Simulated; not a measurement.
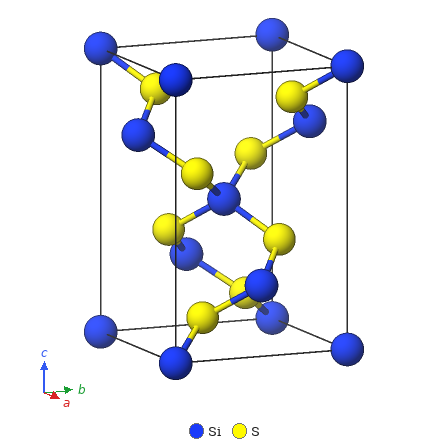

System: SiS₂, space group I-42d (No. 122) (cell built by us, not taken from a database). The picture shows the conventional cell.

Structure:
```
CELL_PARAMETERS angstrom
-2.82787 2.82787 4.35218
2.82787 -2.82787 4.35218
2.82787 2.82787 -4.35218
ATOMIC_POSITIONS crystal
Si 0.75000 0.25000 0.50000
Si 0.00000 0.00000 0.00000
S 0.66152 0.62500 0.53652
S 0.08848 0.12500 0.46348
S 0.87500 0.33848 0.96348
S 0.37500 0.91152 0.03652
```

Computed with an electronic-structure code: third-order Birch-Murnaghan fit to density functional energies at scaled volumes of the given relaxed cell, shape and atoms relaxed at each volume (as far as symmetry leaves them free); energies count from the fitted minimum; plane waves with PAW datasets, Γ-centred k mesh. Level: PBE, no spin polarisation.

```tsv
setting	value
wave cutoff	420 eV
k mesh	6×6×6
occupations	Gaussian
smearing width	0.02 eV
```

What does the calculation give for the energy above the minimum and pressure against volume? The volume takes the values 20.418, 21.114, 21.810, 22.506, 23.202, 23.899, 24.595, 25.523 Å³/atom.

A third-order Birch–Murnaghan fit gives V0 = 23.21 Å³/atom, B0 = 23.5 GPa and B′ = 4.1. The energy above the minimum is 30.6 meV/atom at volume 20.418 Å³/atom and 14.4 meV/atom at 25.523 Å³/atom; the lowest computed point is at volume 23.202 Å³/atom (0.0 meV/atom). The pressure falls from 3.89 GPa at volume 20.418 Å³/atom to −1.84 GPa at 25.523 Å³/atom, and changes sign near 23.23 Å³/atom.

```json
{"volume (Å³/atom)": "20.418", "energy above the minimum (meV/atom)": "30.6", "pressure (GPa)": "3.89"}
{"volume (Å³/atom)": "21.114", "energy above the minimum (meV/atom)": "16.3", "pressure (GPa)": "2.69"}
{"volume (Å³/atom)": "21.810", "energy above the minimum (meV/atom)": "6.9", "pressure (GPa)": "1.67"}
{"volume (Å³/atom)": "22.506", "energy above the minimum (meV/atom)": "1.7", "pressure (GPa)": "0.80"}
{"volume (Å³/atom)": "23.202", "energy above the minimum (meV/atom)": "0.0", "pressure (GPa)": "0.03"}
{"volume (Å³/atom)": "23.899", "energy above the minimum (meV/atom)": "1.4", "pressure (GPa)": "-0.64"}
{"volume (Å³/atom)": "24.595", "energy above the minimum (meV/atom)": "5.5", "pressure (GPa)": "-1.20"}
{"volume (Å³/atom)": "25.523", "energy above the minimum (meV/atom)": "14.4", "pressure (GPa)": "-1.84"}
```

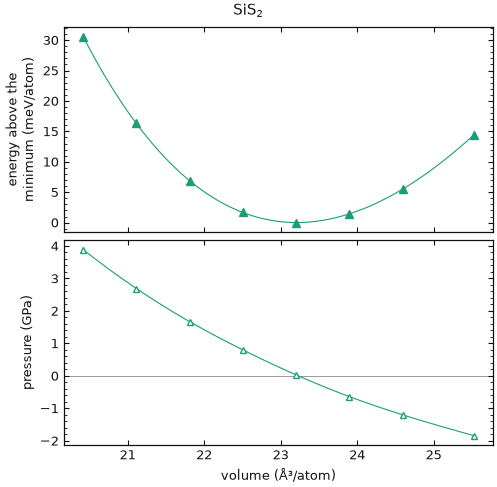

Wall-clock times with 6 atoms in the input, where recorded: PBE cell relaxation, 31 s; PBE fixed-volume relaxation (6 runs), 32 to 46 s each. They ran on one thread of Arm Neoverse V2. Launch command: `dft run input.yaml --threads 1 --pin off --max-ram 2560MiB --backend cpu --events-out ev --progress --plain --runs-dir out`. This isn't a like-for-like benchmark. The hosts were shared with other jobs. The program was a development build.
